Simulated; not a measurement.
Consider Yb.

```
Yb
1.0
     3.08693    0.00000    0.00000
     0.00000    3.08693    0.00000
     0.00000    0.00000    3.08693
Yb
1
Direct
  0.00000 0.00000 0.00000
```

Space group Pm-3m; set up as Yb, simple cubic; a generated structure, not necessarily the stable one; changed on purpose from its base cell (volume × 0.96); computed without spin polarisation; no Hubbard U on the f states and no spin–orbit coupling.

The calculation used DFT, LDA (PW92), plane waves (420 eV) with PAW, scalar-relativistic.

Question: Predict the valence pseudo-density and electron localisation function between the atoms.

Answer: Yb–Yb (3.09 Å): ρ at the midpoint is about 0.13 e/Å³; the ELF is about 0.05 at the midpoint: no localised pair shows between them.

Question: Metal or insulator at this level of theory?

Answer: It has no gap at the Fermi level in this calculation.

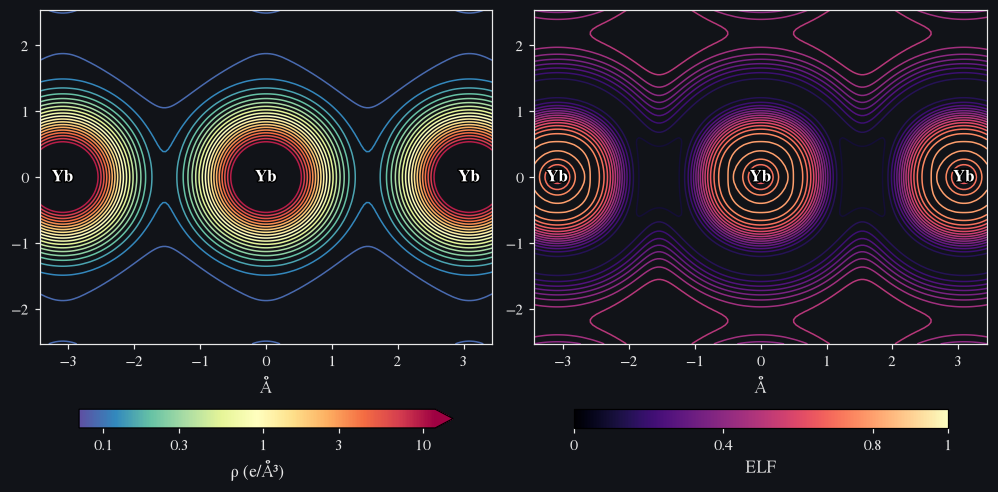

Computed valence pseudo-density and electron localisation function on the (101) plane of the conventional cell, in this order. 

Core electrons are frozen (PAW), and the valence fields are smoothed inside the atomic spheres.

Time and hardware: the run behind this took 1.1 s of wall time on 2 threads (processor not recorded). The program was a development build.
